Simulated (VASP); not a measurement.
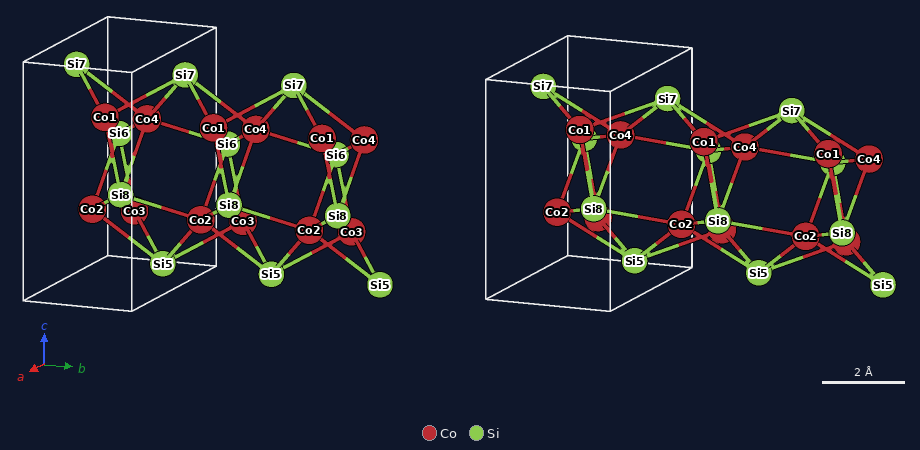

Two geometries of crystalline CoSi (a generated structure, set up in Pnma), drawn at one scale. One is the start of a relaxation, the other its converged end. Style: ball-and-stick. Shown: the cell of the calculation, repeated 1 × 3 × 1 with one cell outlined, slightly off an axis.

All numbers below come from VASP 6.6.1, Kohn-Sham DFT of a periodic cell, PBE, VASP PAW PBE potentials, recommended. Settings: plane-wave cutoff 520 eV; k-point mesh 4 × 5 × 3; occupations gaussian; smearing width 0.15 eV; collinear spin.

Which of the two is the end point?

Answer. The left one is the relaxed one. The run lets cell and atoms move. The largest moves relative to the cell, 0.16 Å, are those of Si5, Si6, Si7 and Si8. Si5 goes along [−1 0 −2]. Largest moves by element: Si 0.16 Å, Co 0.07 Å. The volume changes by −2.0 %, with a 5.130 → 5.299 Å (+3.3 %), b 3.320 → 2.901 Å (−12.6 %), c 5.550 → 6.029 Å (+8.6 %). Among the contacts that change: Si5–Si5 3.320 → 2.901 Å, Si5–Si7 2.630 → 2.568 Å, Co1–Si7 2.387 → 2.341 Å, Co1–Si5 2.261 → 2.281 Å. Among the angles between lasting bonds that change: Si6–Co1–Si6 92.3° → 78.2°, Si6–Co1–Si7 85.1° → 98.6°, Si7–Co1–Si7 88.1° → 76.6°. The space group stays Pnma (No. 62). Over 19 geometry steps the energy falls by 64.7 meV per atom. Largest force component: 0.33 eV/Å at the start, 0.031 eV/Å at the end. The pressure goes from 0.89 to 0.44 GPa. It ran on 2 threads of Intel(R) Xeon(R) Platinum 8488C (Sapphire Rapids) (shared host).

Time and hardware: the PBE cell relaxation behind this (8 atoms in its input) took 7 min on 2 MPI ranks of Intel Xeon Platinum 8488C (Sapphire Rapids). The command was `mpirun -np 2 vasp_std > vasp.out`. The machine was shared with other jobs.
